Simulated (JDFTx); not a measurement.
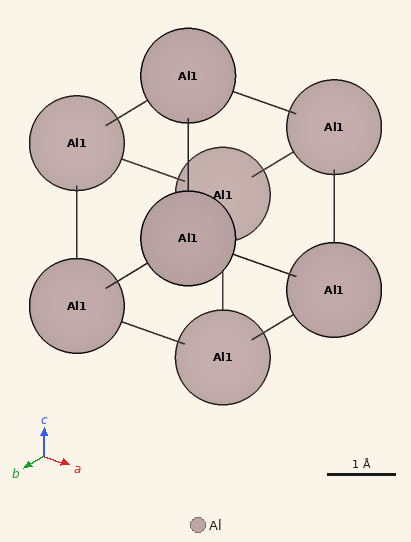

Fig. 1: The structure (spheres-only view of the cell of the calculation, seen at an oblique angle; atoms are numbered from 1 in the order of the input). An atom can appear more than once, as a periodic image.

# Run report: Al, phonon bands calculation

Al (1 atom in the cell), set up with Kohn-Sham DFT of a periodic cell, LDA, PseudoDojo-SR-LDA-0.4.1-stringent (JDFTx 1.7.0 (patched build)).

The structure was built on a prototype by a generator; it need not be a known phase.

**The input**
```
include Al.lattice
coords-type Lattice
include Al.ionpos

ion-species pseudo/Al.upf
elec-cutoff 22
elec-ex-corr lda-PW
kpoint-folding 3 3 3
elec-smearing Fermi 0.00091873305
elec-n-bands 6
electronic-SCF nIterations 100 energyDiffThreshold 1e-09
electronic-minimize nIterations 30 energyDiffThreshold 1e-7
forces-output-coords Cartesian

dump-name phonon.$VAR
initial-state run.$VAR
dump-only
phonon supercell 2 2 2 dr 0.1 saveHsub no T 298
```

Machine: 1 thread of Arm Neoverse V1, 24 GiB of memory available, shared host.

Launched with:
```bash
phonon -c 1 -i phonon.in -o phonon.out
```

**What the program printed**
```
*************** JDFTx 1.7.0 (patched build) ***************

Input parsed successfully to the following command list (including defaults):

basis kpoint-dependent
coords-type Lattice
core-overlap-check vector
coulomb-interaction Periodic
davidson-band-ratio 1.1
dump End State
dump-name phonon.$VAR
dump-only
elec-cutoff 22
elec-eigen-algo Davidson
elec-ex-corr lda-PW
elec-n-bands 6 1
elec-smearing Fermi 0.000918733
electronic-minimize  \
	dirUpdateScheme      FletcherReeves \
	linminMethod         DirUpdateRecommended \
	nIterations          30 \
	history              15 \
	knormThreshold       0 \
	maxThreshold         no \
	energyDiffThreshold  1e-07 \
	nEnergyDiff          2 \
	convergeAll          no \
	alphaTstart          1 \
	alphaTmin            1e-10 \
	updateTestStepSize   yes \
	alphaTreduceFactor   0.1 \
	alphaTincreaseFactor 3 \
	nAlphaAdjustMax      3 \
	wolfeEnergy          0.0001 \
	wolfeGradient        0.9 \
	abortOnFailedStep    no \
	fdTest               no
electronic-scf  \
	nIterations	100 \
	energyDiffThreshold	1e-09 \
	residualThreshold	1e-07 \
	mixFraction	0.5 \
	qMetric	0.8 \
	history	10 \
	nEigSteps	2 \
	eigDiffThreshold	1e-08 \
	mixedVariable	Density \
	qKerker	0.8 \
	qKappa	-1 \
	verbose	no \
	mixFractionMag	1.5
exchange-regularization WignerSeitzTruncated
fluid None
fluid-ex-corr lda-TF lda-PZ
fluid-gummel-loop 10 1.000000e-05
fluid-minimize  \
	dirUpdateScheme      PolakRibiere \
	linminMethod         DirUpdateRecommended \
	nIterations          100 \
	history              15 \
	knormThreshold       0 \
	maxThreshold         no \
	energyDiffThreshold  0 \
	nEnergyDiff          2 \
	convergeAll          no \
	alphaTstart          1 \
	alphaTmin            1e-10 \
	updateTestStepSize   yes \
	alphaTreduceFactor   0.1 \
	alphaTincreaseFactor 3 \
	nAlphaAdjustMax      3 \
	wolfeEnergy          0.0001 \
	wolfeGradient        0.9 \
	abortOnFailedStep    no \
	fdTest               no
fluid-solvent H2O 55.338 ScalarEOS \
	epsBulk 78.4 \
	pMol 0.92466 \
	epsInf 1.77 \
	Pvap 1.06736e-10 \
	sigmaBulk 4.62e-05 \
	Rvdw 2.61727 \
	Res 1.42 \
	tauNuc 343133 \
	poleEl 15 7 1
forces-output-coords Cartesian
initial-state run.$VAR
ion Al   0.000000000000000   0.000000000000000   0.000000000000000 1
ion-species pseudo/Al.upf
ion-width 0
ionic-minimize  \
	dirUpdateScheme      L-BFGS \
	linminMethod         DirUpdateRecommended \
	nIterations          0 \
	history              15 \
	knormThreshold       0.0001 \
	maxThreshold         no \
	energyDiffThreshold  1e-06 \
	nEnergyDiff          2 \
	convergeAll          no \
	alphaTstart          1 \
	alphaTmin            1e-10 \
	updateTestStepSize   yes \
	alphaTreduceFactor   0.1 \
	alphaTincreaseFactor 3 \
	nAlphaAdjustMax      3 \
	wolfeEnergy          0.0001 \
	wolfeGradient        0.9 \
	abortOnFailedStep    no \
	fdTest               no
kpoint   0.000000000000   0.000000000000   0.000000000000  1.00000000000000
kpoint-folding 3 3 3
latt-move-scale 1 1 1
latt-scale 1 1 1
lattice  \
	   5.143380977000000    0.000000000000000    0.000000000000000  \
	   0.000000000000000    5.143380977000000    0.000000000000000  \
	   0.000000000000000    0.000000000000000    5.143380977000000
lattice-minimize  \
	dirUpdateScheme      L-BFGS \
	linminMethod         DirUpdateRecommended \
	nIterations          0 \
	history              15 \
	knormThreshold       0 \
	maxThreshold         no \
	energyDiffThreshold  1e-06 \
	nEnergyDiff          2 \
	convergeAll          no \
	alphaTstart          1 \
	alphaTmin            1e-10 \
	updateTestStepSize   yes \
	alphaTreduceFactor   0.1 \
	alphaTincreaseFactor 3 \
	nAlphaAdjustMax      3 \
	wolfeEnergy          0.0001 \
	wolfeGradient        0.9 \
	abortOnFailedStep    no \
	fdTest               no
lcao-params -1 1e-06 0.000918733
pcm-variant GLSSA13
perturb-minimize  \
	nIterations            0 \
	algorithm              MINRES \
	residualTol            0.0001 \
	residualDiffThreshold  0.0001 \
	CGBypass               no \
	recomputeResidual      no
phonon  \
	supercell 2 2 2 \
	dr 0.1 \
	saveHsub no \
	T 298 \
	Fcut 1e-08 \
	rSmooth 1
spintype no-spin
subspace-rotation-factor 1 yes
symmetries automatic
symmetry-threshold 0.0001

kpoint folding 3 is not a multiple of supercell count 2 for lattice direction 0.
Failed.
```

**Outcome**

```json
{"quantity": "outcome", "value": "refused by the program"}
{"quantity": "space group (tolerance 0.01 Å)", "value": "Pm-3m (221)"}
```

**What went wrong**

The program refused the input: “kpoint folding 3 is not a multiple of supercell count 2 for lattice direction 0.”

Cost: the JDFTx run behind this lasted 0.03 s of wall time on one thread of Arm Neoverse V1. The machine was shared with other jobs, which can slow a run.
